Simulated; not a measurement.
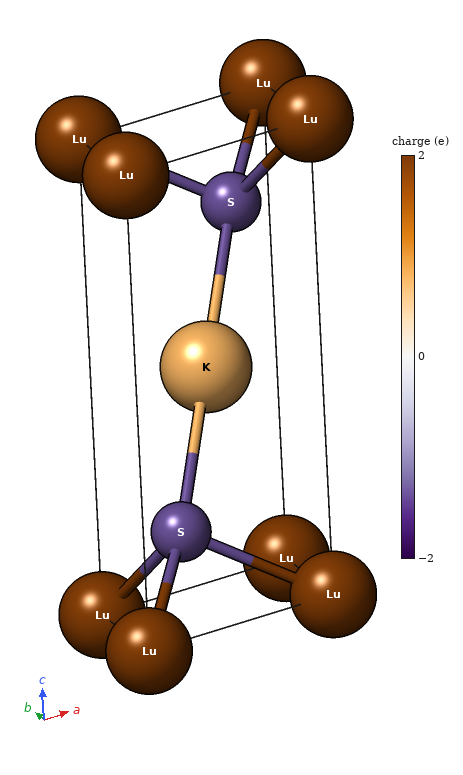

Drawn in the ball-and-stick manner and seen slightly off an axis. The parallelepiped is the cell (the run's own, in a reduced setting). The atoms of this KLuS2 cell are coloured by their Bader charge.

The numbers come from DFT PBE, scalar-relativistic, plane waves, PAW, using a 420 eV plane-wave basis, k-points about 0.18 Å⁻¹ apart, Gaussian smearing of 0.05 eV, no spin polarisation.

**Which atoms are positive and which negative?**

Most positive: Lu; most negative: S. Charges: about K +0.8 e; Lu +1.9 e; S -1.4 e.

Its origin is a structure type known for this compound. Earlier steps of the study may have refined or changed the cell and positions. It was run through an electronic-structure code as a DFT input.

Time and hardware: a run of the PBE single point behind this (4 atoms in its input) needed 65 s (wall time) on 2 threads of Arm Neoverse V1, with a peak memory of 0.96 GiB. The host was shared with other jobs. The program was a development build.
